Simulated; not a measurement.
# Band-structure calculation, with input and output: HfV$_{2}$ (part 1 of 2)

System: HfV$_{2}$ (Fd-3m, 6 atoms in the cell).
Method: DFT, LDA, all-electron LAPW, scalar-relativistic, no spin polarisation.

Figures and captions count atoms from 1; the log counts them from 0 in places.

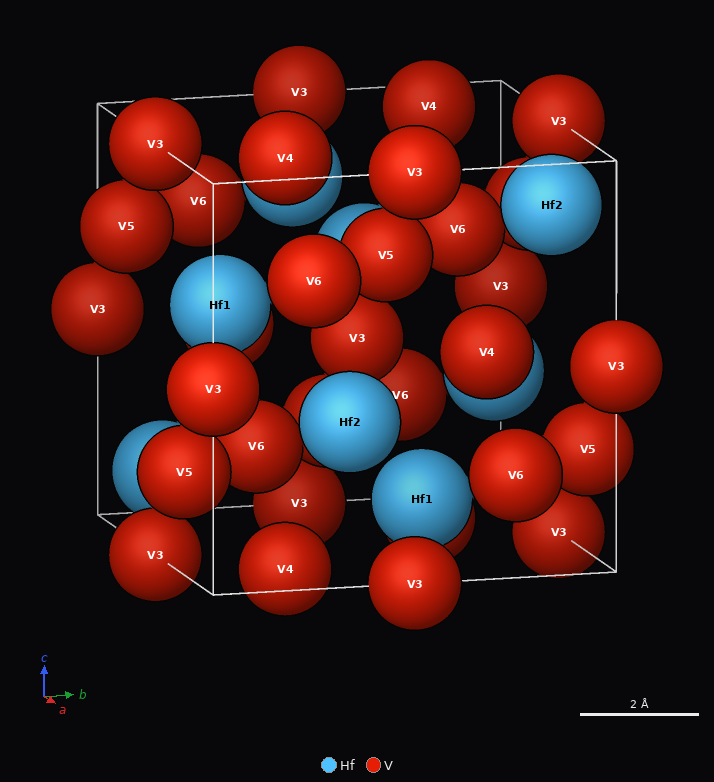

Fig. 1: The structure (spheres-only view of the cell 4 times as large as that of the calculation, set on its symmetry axes, seen slightly off an axis; atoms are numbered from 1 in the order of the input). An atom can appear more than once, as a periodic image.

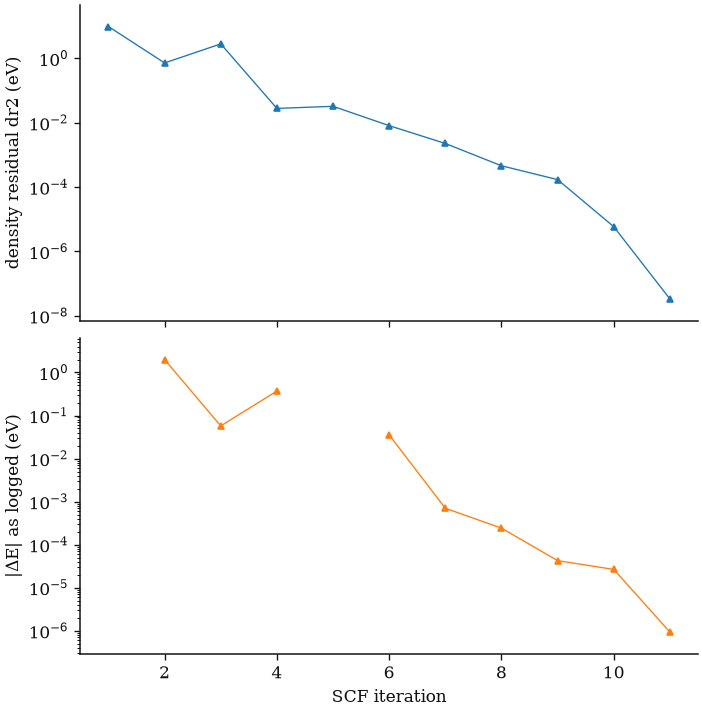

Fig. 2: Convergence of the self-consistent field: density residual dr2 and size of the energy change against the SCF iteration. The residual comes down, with one marked jump up, by a factor of about 4, at step 3.

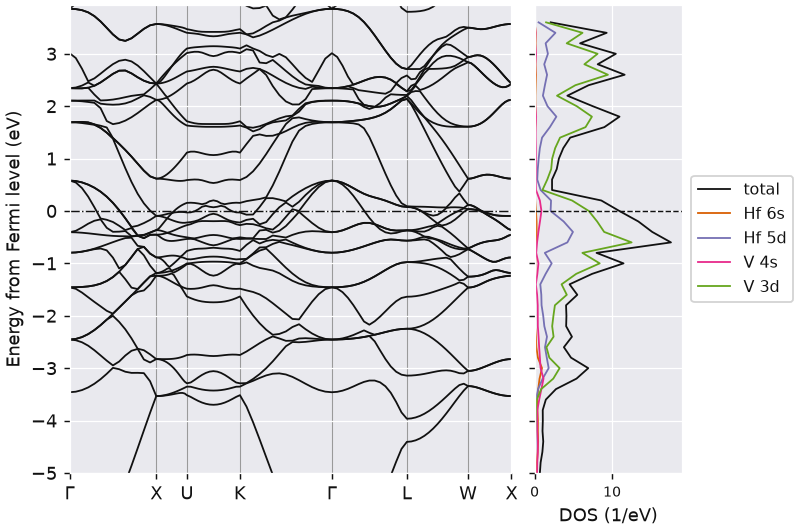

Fig. 3: Band structure along Γ–X–U–K–Γ–L–W–X and density of states (projected on atomic shells), with energies from the Fermi level. Bands cross the Fermi level: a metal at this level of theory.

The input and output of the run follow.

The input
```yaml
crystal:
  lattice:
    - [0.0, 3.5677883035, 3.5677883035]
    - [3.5677883035, 0.0, 3.5677883035]
    - [3.5677883035, 3.5677883035, 0.0]
  atoms:
    - { symbol: Hf, position: [0.125, 0.125, 0.125] }
    - { symbol: Hf, position: [-0.125, -0.125, -0.125] }
    - { symbol: V, position: [0.5, 0.5, 0.5] }
    - { symbol: V, position: [0.5, 0.5, 0.0] }
    - { symbol: V, position: [0.5, 0.0, 0.5] }
    - { symbol: V, position: [0.0, 0.5, 0.5] }
kpoints:
  mp_grid: { grid: [8, 8, 8] }
  band_path:
    path:
      - [0.0, 0.0, 0.0]
      - [0.5, 0.0, 0.5]
      - [0.625, 0.25, 0.625]
      - [0.375, 0.375, 0.75]
      - [0.0, 0.0, 0.0]
      - [0.5, 0.5, 0.5]
      - [0.5, 0.25, 0.75]
      - [0.5, 0.0, 0.5]
    npoints: 14
scf:
  occupations: { method: fermi_dirac, width: 0.05 }
hamiltonian:
  xc: lda
  pseudopotentials: { kind: all_electron, lapw: { basis_error: 0.001 } }
output:
  forces: true
  stress: true
  eigenvalues: true
  populations: true
  dos: { projected: true, de: 0.2, e_range: [-14, 8] }
```

Run as:
```bash
dft run input.yaml --threads 2 --pin off --max-ram 5120MiB --backend cpu --events-out ev --progress --plain --runs-dir out
```

Output
```
Hf: projections on atomic orbitals take those of the free atom 1s2 2s2 2p6 3s2 3p6 3d10 4s2 4p6 4d10 4f14 5s2 5p6 5d2 6s2, of charge +0.00 (hamiltonian.pseudopotentials.projection_atoms)
V: projections on atomic orbitals take those of the free atom 1s2 2s2 2p6 3s2 3p6 3d3 4s2, of charge +0.00 (hamiltonian.pseudopotentials.projection_atoms)
LAPW: plane waves up to 8.583 Å⁻¹, error target 1.0e-3 eV per atom; small_component_spin mean_spin; V in spheres of 1.261 Å, 13 of its electrons in bands, Dirac shells []; Hf in spheres of 1.408 Å, 42 of its electrons in bands, Dirac shells [] (how accurate: hamiltonian.pseudopotentials.lapw.basis_error, Limitations)
Engine: dft, aarch64-unknown-linux-gnu
Pseudopotentials: kind: all_electron
Pseudopotential: Hf, LAPW, valence charge 42, lapw/all_electron/scalar/gaussian/Hf, Koelling and Harmon's equation, gaussian nucleus
Pseudopotential: V, LAPW, valence charge 13, lapw/all_electron/scalar/gaussian/V, Koelling and Harmon's equation, gaussian nucleus
Functional definition: SPW92
  exchange = slater_x
  correlation = pw_c
Crystal: 6 atoms, lattice volume = 90.830 Å³
Basis set: ecut = 280.6633102447015 eV, 941 PW (Γ), exchange–correlation at level 2
Bands: 82, of which v1, the nominal top of the filled ones, is band 68 counted from 1 (67 counted from 0)
Symmetry: 48 space group operations
Space group: Fd-3m (ITA 227), of the structure as read, at distance tolerance 4.5e-5 Å
k-points: 29 of 512
Non-local potential: Hf, projectors of the file, none
Non-local potential: V, projectors of the file, none
Initial density: superposition of atomic densities (chi_scale 0.1, normalization cell, long waves kept (reshape's long-wave potential 0.00 eV rms))
Initial wavefunctions: plane waves of lowest kinetic energy (no species holds an atomic orbital)
Functional: x = slater, c = lda
iter 1 solved again at ethr=7.17e-3 eV; its pass at ethr=1.00e-1 eV (dr2=9.75e0 eV) is discarded
SCF iter   1: F=—  HF=-923135.081474 eV  |F-HF|=—  |Δ(HF+E_count)|=         —  Δρ=5.61e-2  dr2=9.75e0  ethr=7.17e-3  ⟨swp⟩=2.0  Hψ=14692  notcnv=0
preconditioner: auto → Kerker (q_TF=auto, 2.918 Å⁻¹)  [metal: Δε(μ)=0.036 eV  Ē_g=11.458 eV  σ=0.050 eV  W_gap=0.17  n_scr=26 (ndim 8)  ℏωp=32.1 eV  f_vac=0.000  D(μ)=9.89/eV (n_scr^D=136)]
iter 2 solved again at ethr=5.31e-4 eV; its pass at ethr=7.17e-3 eV (dr2=7.22e-1 eV) is discarded
SCF iter   2: F=—  HF=-923133.101999 eV  |F-HF|=—  |Δ(HF+E_count)|=    1.98e0  Δρ=1.94e-2  dr2=7.21e-1  ethr=5.31e-4  ⟨swp⟩=2.0  Hψ=12127  notcnv=0
SCF iter   3: F=—  HF=-923133.044702 eV  |F-HF|=—  |Δ(HF+E_count)|=   5.73e-2  Δρ=2.88e-2  dr2=2.82e0  ethr=5.30e-4  ⟨swp⟩=2.0  Hψ=7684  notcnv=0
SCF iter   4: F=—  HF=-923132.674740 eV  |F-HF|=—  |Δ(HF+E_count)|=   3.70e-1  Δρ=6.18e-3  dr2=2.79e-2  ethr=5.30e-4  ⟨swp⟩=2.0  Hψ=7222  notcnv=0
SCF iter   5: F=—  HF=-923132.680514 eV  |F-HF|=—  |Δ(HF+E_count)|=         —  Δρ=3.80e-3  dr2=3.24e-2  ethr=2.05e-5  ⟨swp⟩=2.2  Hψ=7333  notcnv=0
the basis was enlarged: its passes take 144.6 KiB over the memory plan, 2 of 2 planned eigensolver slots
SCF iter   6: F=—  HF=-923132.645243 eV  |F-HF|=—  |Δ(HF+E_count)|=   3.53e-2  Δρ=1.93e-3  dr2=8.12e-3  ethr=2.05e-5  ⟨swp⟩=2.0  Hψ=7322  notcnv=0
SCF iter   7: F=—  HF=-923132.644544 eV  |F-HF|=—  |Δ(HF+E_count)|=   6.99e-4  Δρ=1.01e-3  dr2=2.27e-3  ethr=5.97e-6  ⟨swp⟩=2.0  Hψ=7322  notcnv=0
SCF iter   8: F=—  HF=-923132.644302 eV  |F-HF|=—  |Δ(HF+E_count)|=   2.42e-4  Δρ=4.09e-4  dr2=4.60e-4  ethr=1.67e-6  ⟨swp⟩=2.0  Hψ=7322  notcnv=0
SCF iter   9: F=—  HF=-923132.644260 eV  |F-HF|=—  |Δ(HF+E_count)|=   4.26e-5  Δρ=2.42e-4  dr2=1.71e-4  ethr=3.38e-7  ⟨swp⟩=2.0  Hψ=7322  notcnv=0
SCF iter  10: F=—  HF=-923132.644233 eV  |F-HF|=—  |Δ(HF+E_count)|=   2.66e-5  Δρ=4.63e-5  dr2=5.89e-6  ethr=1.26e-7  ⟨swp⟩=2.0  Hψ=7322  notcnv=0
SCF iter  11: F=-923132.644232 eV  HF=-923132.644232 eV  |F-HF|=1.61e-8  |Δ(HF+E_count)|=   9.31e-7  Δρ=4.91e-6  dr2=3.35e-8  ethr=4.33e-9  ⟨swp⟩=2.0  Hψ=7322  notcnv=0
SCF 1 converged in 11 iterations: F = -923132.644232 eV  dr2 = 3.35e-8
NSCF: frozen V_eff on 99 k-points
SCF converged after 11 iterations
Free energy (F): -923132.644232 eV
Harris-Foulkes:  -923132.644232 eV  (|F-HF|=1.61e-8)
Internal energy: -923132.550532 eV  (E = F + TS)
E sigma→0 (E₀):  -923132.597382 eV
Entropy (-TS):   -0.093701 eV (-15.617 meV/atom)
Fermi energy:    19.547348 eV
--- Per-component energies (eV) ---
  E_band       = -8117.889554
  E_kinetic    = 1016338.646426
  E_xc         = -21076.833985
  E_electrostatic = -1918394.362973  (all electrons and nuclei)
  E_smearing   = -0.093701  (= −TS)
  E_closure    = 0.000000  (closes the sum)
  E_atoms      = -923078.714728  (free atoms, spherical and without spin; not in F)
  Σ components = -923132.644232   (vs F -923132.644232, Δ=0.00e0)
  Basis errors (estimates in eV, not in F): energy 2.8e-4 per atom: plane waves 2.4e-4 (1.3e-4 summed), levels above the bands 1.3e-39, relativity 8.0e-9, radial functions 3.8e-5, core shells 2.7e-7; eigenvalues (radial functions only) 1.2e-6; not estimated: angular momenta, meshes, grids; target (lapw.basis_error) 1.0e-3; muffin-tin radii V 1.261 Å, Hf 1.408 Å
--- Forces (eV/Å), atoms counted from 1 ---
  atom   1  Hf     0.00000000     0.00000000     0.00000000
  atom   2  Hf    -0.00000000    -0.00000000    -0.00000000
  atom   3  V      0.00000000     0.00000000    -0.00000000
  atom   4  V      0.00000000     0.00000000     0.00000000
  atom   5  V      0.00000000    -0.00000000    -0.00000000
  atom   6  V      0.00000000    -0.00000000     0.00000000
  max |Σ_I F_I| component: 2.31e-18 eV/Å
--- Stress (GPa, compression-positive) ---
       -0.009225       0.000000       0.000000
        0.000000      -0.009225       0.000000
        0.000000       0.000000      -0.009225
  P = ⅓ Tr σ = -0.0092 GPa (-0.092 kbar)
--- Band table (eV; the first three rows and the last of 29) ---
  k-point 0: bands = ["-351.8672", "-351.8672", "-351.8672", "-351.8672", "-351.8672", "-351.8672", "-180.2457", "-180.2457", "-180.2457", "-180.2457", "-180.2457", "-180.2457", "-180.2427", "-180.2427", "-180.2427", "-180.2427", "-43.2283", "-42.9821", "-42.9821", "-42.9821", "-41.1578", "-41.1019", "-18.1357", "-17.6098", "-17.6098", "-17.6098", "-17.4394", "-17.4394", "-16.9884", "-16.9884", "-16.9884", "-16.8045", "-16.8045", "-16.8045", "-10.0195", "-10.0195", "-10.0195", "-9.7125", "-9.7125", "-9.7125", "8.8087", "8.8245", "8.8245", "8.8245", "8.8325", "8.8325", "8.8325", "8.8565", "8.8565", "8.8565", "8.8654", "8.8654", "8.8654", "8.8680", "12.7919", "16.0876", "17.0931", "17.0931", "17.0931", "18.0905", "18.0905", "18.0905", "18.7505", "18.7505", "19.1421", "19.1421", "20.1276", "20.1276", "20.1276", "21.2402", "21.2402", "21.2402", "21.6530", "21.6530", "21.8905", "21.8905", "21.8905", "22.5577", "23.4057", "23.4057", "23.4057", "24.0800"]
```

The run behind this (6 atoms in its input) took 73 s on 2 threads of Arm Neoverse V2, with a peak memory of 0.75 GiB. The host was shared, so the time is rough. The program was a development build.
